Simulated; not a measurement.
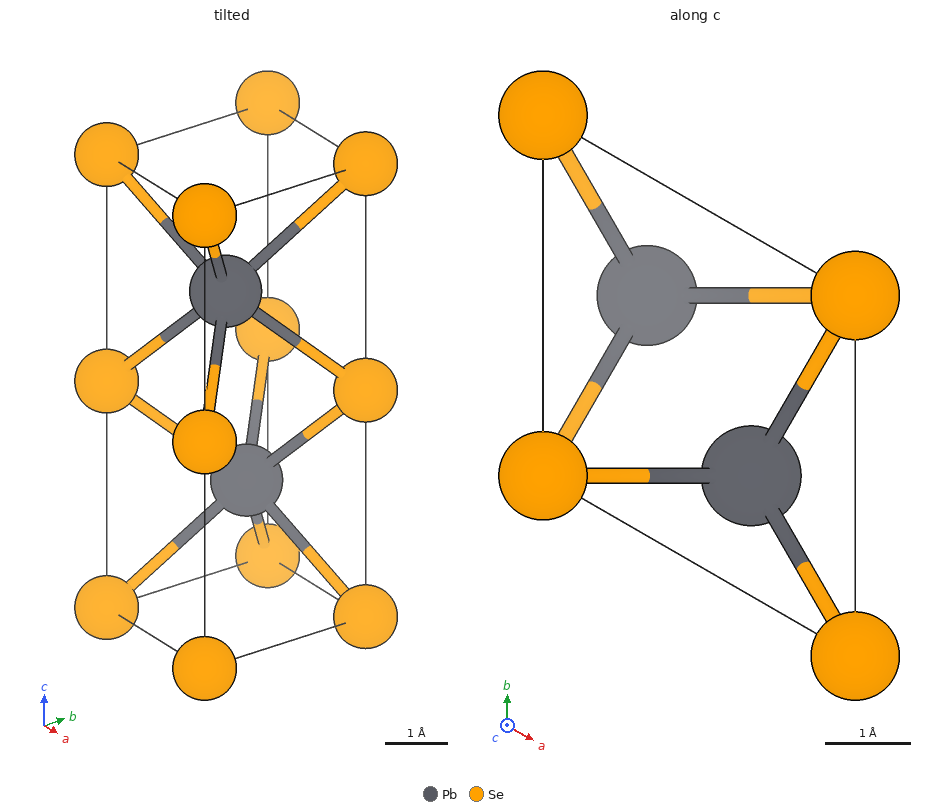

Drawn in the ball-and-stick manner and seen slightly off an axis and along the c axis. The box is the conventional unit cell; atoms on or close to its faces, edges and corners are drawn wherever they repeat.

PbSe, anti-NiAs type, space group P6_3/mmc (No. 194), a = 4.271 Å, b = 4.271 Å, c = 7.644 Å, α = 90.00°, β = 90.00°, γ = 120.00°. The starting point was a structure type filled with these elements by a generator (whether the compound takes this form wasn't checked). Earlier steps of the study, as a rule a relaxation of our own, may have changed the cell and positions, so they can lie some per cent off the listed ones. An electronic-structure calculation with the program was run on it.

This one geometry was computed with an electronic-structure code (DFT, plane waves, PAW) at four levels of theory: r2SCAN, LDA, PBEsol and PBE with spin-orbit coupling.

### Which level gives the highest pressure at this volume, and what does that say about its equilibrium volume?

Highest: PBE with spin-orbit coupling (-0.2 GPa), which points to the largest equilibrium volume. Lowest, with the smallest volume: LDA (-4.1 GPa). Levels within 0.5 GPa of each other can't be told apart.

### How does the band gap change with the level of theory?

PBE with spin-orbit coupling: a metal; LDA: a gap of 0.11 eV on the k-mesh; PBEsol: a gap of 0.13 eV on the k-mesh; r2SCAN: a gap of 0.43 eV on the k-mesh.

### Collect the results in a table.

| level | cutoff (eV) | k-mesh of the run's cell | gap (eV) | pressure (GPa) |
| --- | --- | --- | --- | --- |
| r2SCAN | 500 | 8×8×6 | 0.43 | -0.9 |
| LDA | 420 | 8×8×6 | 0.11 | -4.1 |
| PBEsol | 420 | 8×8×6 | 0.13 | -2.6 |
| PBE with spin-orbit coupling | 420 | 8×8×6 | metal | -0.2 |

Gaps are taken on the k-mesh, the band path or extra points of each run.

Wall-clock times with 4 atoms in the input: LDA single point, 5.4 s; PBEsol single point, 5.6 s; r2SCAN single point, 12 s; PBE single point with spin-orbit coupling, 44 s. They ran on 2 threads of Intel Xeon Platinum 8259CL (Skylake/Cascade Lake). Launch command: `dft run input.yaml --threads 2 --pin off --max-ram 2662MiB --backend cpu --events-out ev --progress --plain --runs-dir out`. This isn't a like-for-like benchmark. The hosts were shared, so the times are rough. The program was a development build.
